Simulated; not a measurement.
System: SrPb, space group Cmcm (No. 63) (cell built by us, not taken from a database).

Input file:
```
crystal:
  lattice:
    - [2.5151796082, -6.087639665, 0.0]
    - [2.5151796082, 6.087639665, 0.0]
    - [0.0, 0.0, 4.6229886216]
  atoms:
    - { symbol: Sr, position: [0.8660971097, 0.1339028903, 0.25] }
    - { symbol: Sr, position: [0.1339028903, 0.8660971097, 0.75] }
    - { symbol: Pb, position: [0.5843835815, 0.4156164185, 0.25] }
    - { symbol: Pb, position: [0.4156164185, 0.5843835815, 0.75] }
basis:
  ecutwfc: 420
  ecutrho_ratio: 4
kpoints:
  mp_grid: { grid: [8, 8, 8] }
hamiltonian:
  xc: pbesol
scf:
  occupations: { method: gaussian, width: 0.15 }
output: {}
phonons:
  method: fd
  supercell: [2, 2, 2]
  qpath:
    path:
      - [[0.0, 0.0, 0.0], [-0.5, 0.5, 0.0], [-0.29267565, 0.70732435, 0.0]]
      - [[0.29267565, 0.29267565, 0.0], [0.0, 0.0, 0.0], [0.0, 0.0, 0.5], [0.29267565, 0.29267565, 0.5]]
      - [[-0.29267565, 0.70732435, 0.5], [-0.5, 0.5, 0.5], [-0.5, 0.5, 0.0]]
      - [[0.0, 0.0, 0.0], [0.0, 0.5, 0.0], [0.0, 0.5, 0.5], [0.0, 0.0, 0.5], [-0.5, 0.5, 0.5]]
    npoints: 6
  temperatures: { t_min: 0, t_max: 1000, t_step: 100 }
```

Run as:
```bash
dft run input.yaml --threads 4 --pin off --max-ram 8192MiB --backend cpu --events-out ev --progress --plain --runs-dir out
```

How it was computed, with an electronic-structure code: plane-wave density functional theory, PAW datasets, Gaussian smearing 0.15 eV: harmonic lattice thermodynamics at fixed volume from displacements in the supercell given; kB is Boltzmann's constant. Level: PBEsol, no spin polarisation.

PAW set soft_2; wave cutoff 420 eV; symmetry use detected; k mesh of unit cell 8×8×8; supercell (2, 2, 2).

What does the calculation give for the phonon free energy and phonon entropy against temperature? The temperature takes the values 100, 200, 300, 400, 500, 600, 700, 800, 900, 1000 K.

The phonon free energy falls from 3 meV/atom at temperature 100 K to −583 meV/atom at 1000 K. The phonon entropy rises from 3.036 kB/atom at temperature 100 K to 9.773 kB/atom at 1000 K. The zero point phonon energy is 14.6 meV/atom.

| temperature (K) | phonon free energy (meV/atom) | phonon entropy (kB/atom) |
| --- | --- | --- |
| 100 | 3 | 3.036 |
| 200 | −33 | 4.988 |
| 300 | −81 | 6.179 |
| 400 | −138 | 7.034 |
| 500 | −202 | 7.699 |
| 600 | −271 | 8.244 |
| 700 | −344 | 8.705 |
| 800 | −420 | 9.104 |
| 900 | −500 | 9.457 |
| 1000 | −583 | 9.773 |

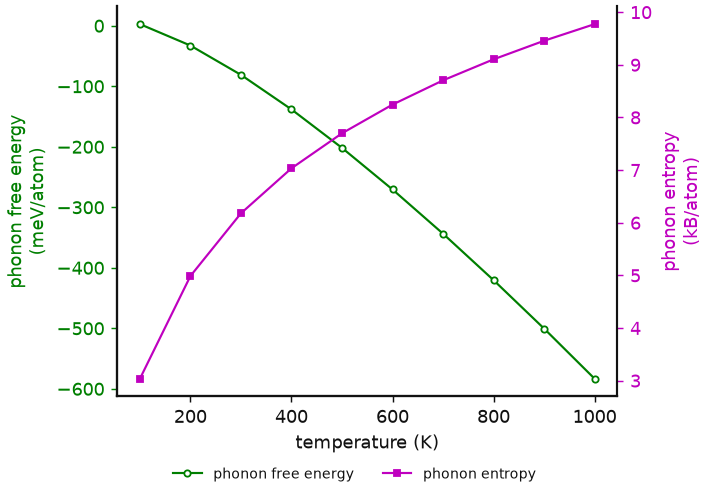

Note: a metal or a gap under 0.1 eV, low and unstable modes depend on mesh and smearing.

The PBEsol phonon run behind this took 23 min on 4 threads of Arm Neoverse V2, with a peak memory of 7 GiB. The host was shared with other jobs. The program was a development build.
